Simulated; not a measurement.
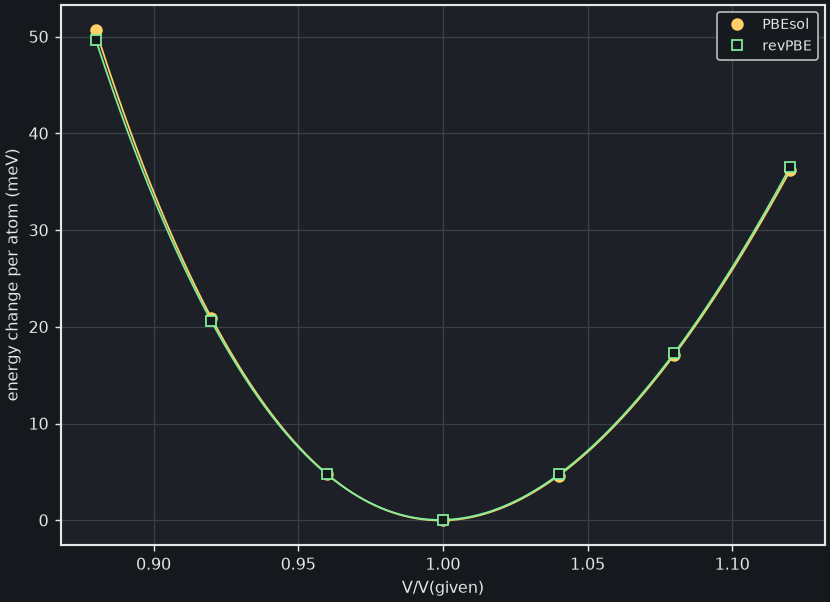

The plot gives the computed energy change per atom against V/V(given), with one curve for each functional, for Be (space group Fm-3m).

Calculation: plane-wave DFT, scalar-relativistic PAW made under PBE with cores redone for the functional, no dispersion; the given relaxed cell is scaled uniformly, energy at zero smearing counts from the unscaled cell, pressure at the given Fermi-Dirac smearing is positive in compression. All runs: no spin polarisation.

wave cutoff 420 eV; smearing width 0.1 eV.

Settings that differ: PBEsol: k mesh 28×28×28; revPBE: k mesh 19×19×19; V(given) differs: PBEsol 7.80 Å³/atom, revPBE 8.06 Å³/atom.

Order the curves by fitted bulk modulus, smallest first.

revPBE 117, PBEsol 121 GPa.

Wall times: revPBE equation of state (7 runs), 0.45 to 0.59 s each; PBEsol equation of state (7 runs), 1.3 to 2.4 s each. They ran on 2 threads (processor not recorded). Each time covers all that its run computed. The program was a development build.
